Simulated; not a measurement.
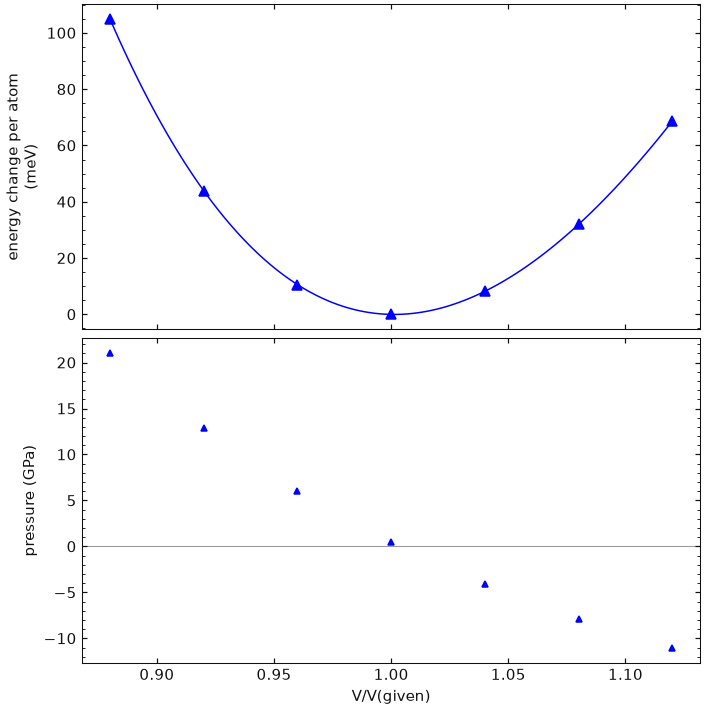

The plot gives the computed energy change per atom and pressure against V/V(given) for V, space group Pm-3m (No. 221).

Cell as given: a = 2.470 Å, b = 2.470 Å, c = 2.470 Å, α = 90.00°, β = 90.00°, γ = 90.00°; 1 atom.

How it was computed, with an electronic-structure code: plane-wave DFT, scalar-relativistic PAW made under PBE with cores redone for the functional, no dispersion; the given relaxed cell is scaled uniformly, energy at zero smearing counts from the unscaled cell, pressure at the given Fermi-Dirac smearing is positive in compression. Level: RPBE, no spin polarisation.

```
       setting     value
   wave cutoff    420 eV
smearing width    0.1 eV
        k mesh  14×14×14
```

V(given) is 15.07 Å³/atom.

### What equilibrium volume and bulk modulus follow from the curve?

A third-order Birch–Murnaghan fit gives V0 = 15.09 Å³/atom, B0 = 124 GPa and B′ = 3.8.

### What does the pressure do across the range?

It falls from 21.04 GPa at V/V(given) 0.88 to −11.09 GPa at 1.12, and changes sign near 1.00.

Time and hardware: 7 timed runs behind this (RPBE equation of state) took 0.83 to 1.1 s of wall time each (median 0.85 s), on 2 threads (processor not recorded). The program was a development build.
